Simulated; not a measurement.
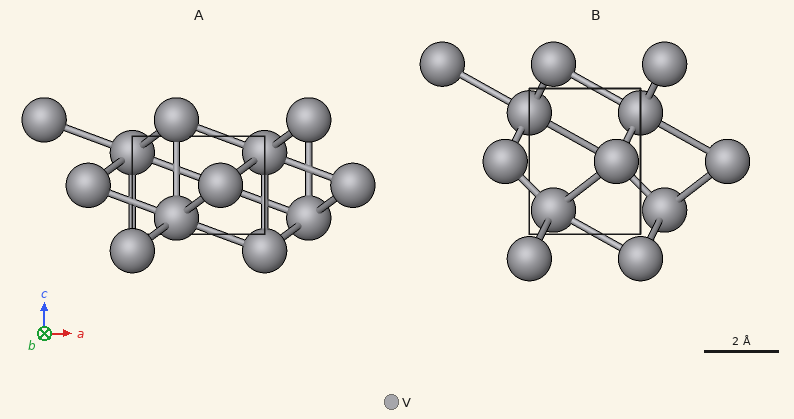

Two geometries of solid V (built on the Se_154 type) (coarse preliminary run), drawn at one scale. One is the start of a relaxation, the other its converged end. The picture is a ball-and-stick view of the cell of the calculation, seen along the b axis.

Computed with an electronic-structure code, DFT PBE, scalar-relativistic, plane waves, PAW. Set-up: plane-wave cutoff 420 eV; k-point mesh 6 × 6 × 4; occupations gaussian; smearing width 0.1 eV; no spin polarisation; cell and atoms relaxed; force threshold 0.04 eV/Å; at most 70 steps.

Question: Which of the two is the end point?

Answer: Structure A is the relaxed one. Case: Se type (P3_221, No. 154). Over 13 accepted moves (15 points after the start) the energy falls by 5.215 eV per cell of the calculation. The largest force component goes from 4.4 to under 0.0001 eV/Å. The pressure goes from 23.10 to −0.03 GPa. At 2 points the geometry stayed and the basis and grid were re-selected for the new cell (energy shift of 96.4 meV per cell of the calculation at most each time). The largest moves relative to the cell, 0.49 Å, are those of V atoms. The drawn cell changes as follows: a = b 3.503 → 4.169 Å (+19.0 %), c 3.981 → 2.678 Å (−32.7 %); the volume changes by −4.7 %. Among the contacts that change: V–V 3.981 → 2.678 Å, V–V 1.869 → 2.567 Å, V–V 3.614 → 2.997 Å, V–V 2.789 → 2.567 Å. Bond angles that change, for instance: V–V–V 104.8° → 71.4°, V–V–V 77.8° → 108.6°, V–V–V 99.9° → 71.4°. The space group (tolerance 0.01 Å) goes from P3_221 (No. 154) to R-3m (No. 166). The run took about 30 core-seconds on a shared host.

Limits of the set-up: the k-point mesh may be coarse for a cell with partly filled bands.
